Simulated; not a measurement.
## Electronic structure of AlGaO3 in real space

The calculation's input:

```
crystal:
  lattice:
    - [2.4364840636, 1.40670473, 4.3953032608]
    - [-2.4364840636, 1.40670473, 4.3953032608]
    - [0.0, -2.81340946, 4.3953032608]
  atoms:
    - { symbol: Al, position: [0.8505596031, 0.8505596031, 0.8505596031] }
    - { symbol: Ga, position: [0.6419516438, 0.6419516438, 0.6419516438] }
    - { symbol: Al, position: [0.3505596031, 0.3505596031, 0.3505596031] }
    - { symbol: Ga, position: [0.1419516438, 0.1419516438, 0.1419516438] }
    - { symbol: O, position: [0.7346020899, 0.4570242964, 0.0658623667] }
    - { symbol: O, position: [0.9570242964, 0.2346020899, 0.5658623667] }
    - { symbol: O, position: [0.0658623667, 0.7346020899, 0.4570242964] }
    - { symbol: O, position: [0.4570242964, 0.0658623667, 0.7346020899] }
    - { symbol: O, position: [0.5658623667, 0.9570242964, 0.2346020899] }
    - { symbol: O, position: [0.2346020899, 0.5658623667, 0.9570242964] }
kpoints:
  mp_grid: { grid: [6, 6, 6] }
  band_path:
    path:
      - [[0.0, 0.0, 0.0], [-0.5, -0.5, -0.5], [-0.5, -0.234953495641, -0.765046504359]]
      - [[-0.234953495641, 0.234953495641, -0.5], [-4.557650877938e-17, -4.557650877938e-17, -0.5], [0.0, 0.0, 0.0], [-8.723273137397e-17, 0.3674767478205, -0.3674767478205]]
      - [[-0.3674767478205, -1.048303675558e-17, -0.6325232521795], [-0.5, -3.26363733233e-17, -0.5], [0.0, 0.0, 0.0]]
    npoints: 10
hamiltonian:
  xc: pbe
scf:
  occupations: { method: fermi_dirac, width: 0.02 }
  n_extra_bands: 6
output:
  forces: true
  stress: true
  eigenvalues: true
  write_density: true
  write_potential: true
  elf: true
  volumetric_format: npy
```

Run with:

```sh
dft run input.yaml --threads 2 --pin off --max-ram 29491MiB --backend cpu --events-out ev --progress --plain --runs-dir out
```

Below, planes, directions and counts refer to the conventional cell (a = 4.87 Å, b = 4.87 Å, c = 13.19 Å, α = 90.00°, β = 90.00°, γ = 120.00°).

Space group R3c; a cell that goes back to a database of computed crystals (as listed there, or changed since), not necessarily the ambient phase; started from the corundum host prototype, which need not be the ambient phase; computed pressure about 9 GPa in this cell.

These are results of DFT, PBE, plane waves, PAW, not measurements.

Core electrons are frozen (PAW), and the valence fields are smoothed inside the atomic spheres.

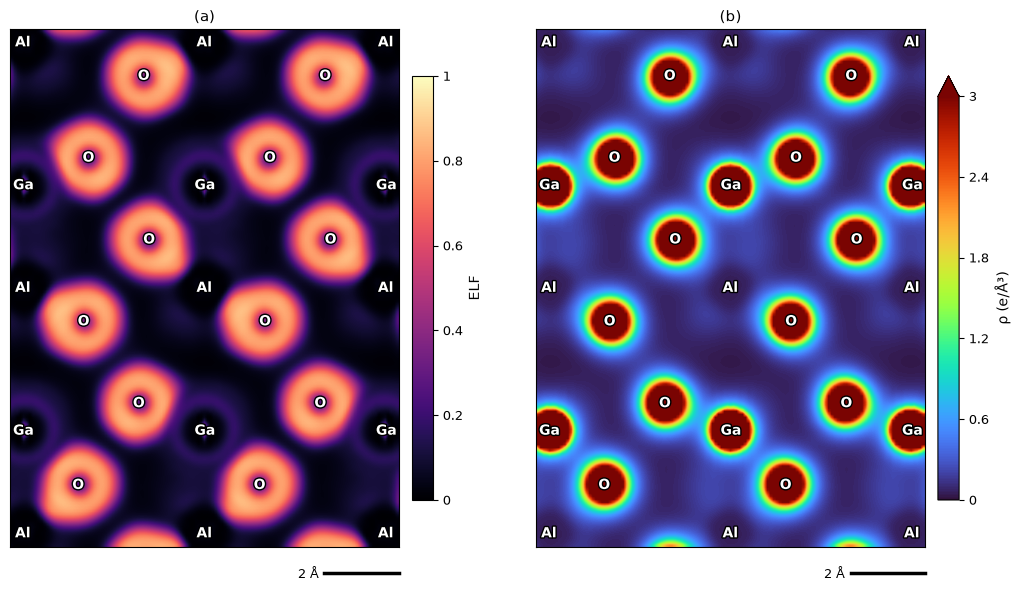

Figure 1. (a) electron localisation function; (b) valence charge density (pseudo) on the (100) plane of the conventional cell.

> Read the bonding off the picture.

- The section cuts through Al, Ga and O sites.
- Al–O (1.87 Å): ρ is about 0.63 e/Å³ halfway; the ELF peaks at about 0.85 in the valence shell of O, 0.7 Å from its nucleus, and is about 0.80 at the midpoint.
- Ga–O (1.91 Å): the density is about 0.72 e/Å³ at the midpoint; the ELF peaks at about 0.80 in the valence shell of O, 0.6 Å from its nucleus, and is about 0.35 at the midpoint.
- Al–O (1.97 Å): the density is about 0.52 e/Å³ at the midpoint; the ELF peaks at about 0.85 in the valence shell of O, 0.7 Å from its nucleus, and is about 0.80 at the midpoint.
- Ga–O (2.08 Å): ρ at the midpoint is about 0.5 e/Å³; the ELF peaks at about 0.85 in the valence shell of O, 0.6 Å from its nucleus, and is about 0.25 at the midpoint; no shared electron pair shows on this line.
- Between the atoms the lowest density in this plane is 0.03 e/Å³.

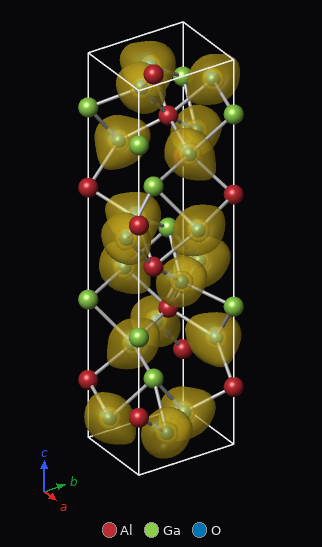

Figure 2. Isosurface of the electron localisation function at 0.7 (yellow), seen slightly off an axis. Core shells and regions of very low density are left out. Sticks mark near contacts.

> What do the ELF domains correspond to?

The ELF exceeds this value in 18 regions on O in which the atom's valence shell and bonds are merged, counted in one cell of 30 atoms. Regions shared between cells count once.

> Does the calculation give a band gap?

It is gapped, with a Kohn–Sham gap of 4.1 eV at the computed k-points (the band edges may lie off the mesh, which would make the gap smaller).

Time and hardware: the PBE band structure behind this (10 atoms in its input) took 11 s on 2 threads of AMD EPYC 7R13 (Zen 3), with a peak memory of 0.6 GiB. The machine was shared with other jobs. The program was a development build.
